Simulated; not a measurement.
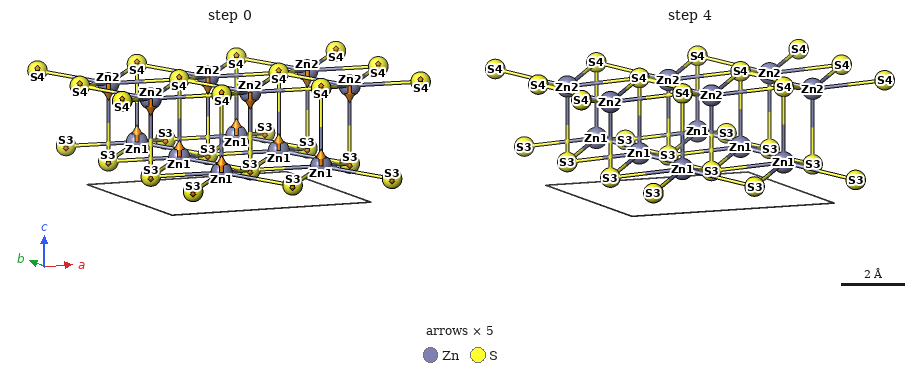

The structure of a free-standing layer of ZnS (a generated structure, set up in P4/nmm) (coarse preliminary run) before (left) and after (right) a relaxation, at one scale. The orange arrows give the displacements (the part carried along by the change of the cell is left out), 5 times their true length.

Style: ball-and-stick. Shown: the 2 × 2 repeat of the cell, outlined in the plane, without the vacuum, slightly off an axis.

Theory: DFT PBE, scalar-relativistic, plane waves, PAW. Settings: plane-wave cutoff 420 eV; k-point mesh 6 × 6 × 1; occupations gaussian; smearing width 0.1 eV; no spin polarisation; cell and atoms relaxed; force threshold 0.04 eV/Å; at most 70 steps.

**Describe what moved and what it gained.**

The largest moves relative to the cell and the layer's centre, 0.12 Å, are those of Zn1 and Zn2. Zn1 goes along the normal (+c). By element the largest moves are Zn 0.12 Å, S 0.04 Å. In the plane the drawn cell goes a 6.899 → 7.013 Å (+1.6 %), b 6.899 → 7.013 Å (+1.6 %). Near-neighbour distances that change, for instance: Zn1–S4 2.518 → 2.439 Å, Zn1–S3 2.454 → 2.515 Å. Bond angles that change, for instance: Zn2–S4–Zn2 167.4° → 160.7°, S4–Zn2–S4 167.4° → 160.7°, S3–Zn2–S4 96.3° → 99.6°. After 3 accepted moves (4 points after the start) the energy has fallen by 77.8 meV per cell of the calculation. Largest force component: 0.33 eV/Å at the start, 0.022 eV/Å at the end. At 1 point the geometry stayed and the basis and grid were re-selected for the new cell (energy shift of 1.1 meV per cell of the calculation at most each time). The program noted that it reset the height of the cell.

The PBE cell relaxation behind this (4 atoms in its input) took 35 s of wall time on one thread of Arm Neoverse V1, with a peak memory of 0.5 GiB. The command was `dft run input.yaml --threads 1 --pin off --max-ram 2560MiB --backend cpu --events-out ev --progress --plain --runs-dir out`. The host was shared, so the time is rough. The program was a development build.
